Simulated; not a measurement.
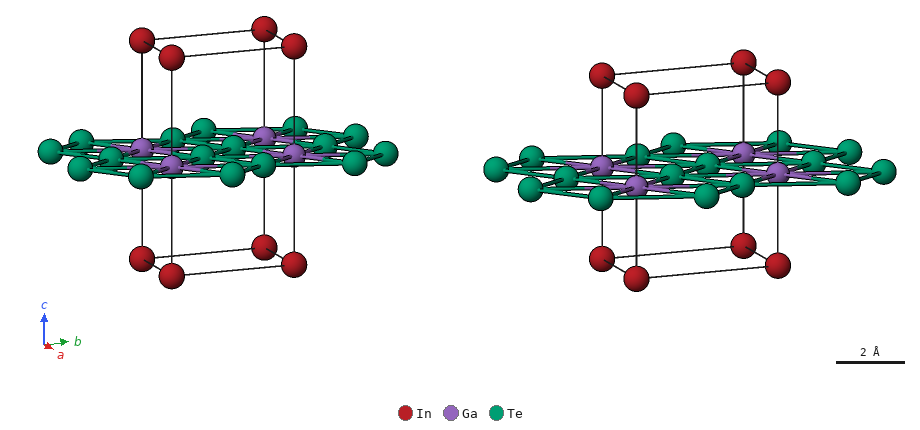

Two geometries of crystalline InGaTe2 (a generated structure, set up in P6/mmm) (coarse preliminary run), drawn at one scale. One is the start of a relaxation, the other its converged end. The picture is a ball-and-stick view of the cell of the calculation, seen slightly off an axis.

Theory: DFT PBE, scalar-relativistic, plane waves, PAW. Set-up: plane-wave cutoff 420 eV; k-point mesh 6 × 6 × 4; occupations gaussian; smearing width 0.1 eV; no spin polarisation; cell and atoms relaxed; force threshold 0.04 eV/Å; at most 70 steps.

Which one is relaxed?

The right one is the relaxed one. Over 7 accepted moves (9 points after the start) the energy falls by 639 meV per atom. All forces vanish by symmetry, so only the cell relaxes. Pressure: 14.11 GPa at the start and 0.09 GPa at the end. The SCF was repeated twice at an unchanged geometry on a basis and grid sized afresh for the cell, which shifted the energy by 6.4 meV per atom at most. No atom moves by more than 0.005 Å relative to the cell. Cell: a = b 4.744 → 5.488 Å (+15.7 %), c 6.467 → 5.426 Å (−16.1 %). Volume +12.3 %. Near-neighbour distances that change, for instance: Te–Te 2.739 → 3.168 Å, Ga–Te 2.739 → 3.168 Å. The space group stays P6/mmm (No. 191). The run took 43 s on 1 thread of Intel(R) Xeon(R) 6975P-C (Granite Rapids), with other jobs on the host, peak memory 0.52 GiB.

Limits of the set-up: without a dispersion correction the spacing of layers or molecules that only dispersion holds together is unreliable.
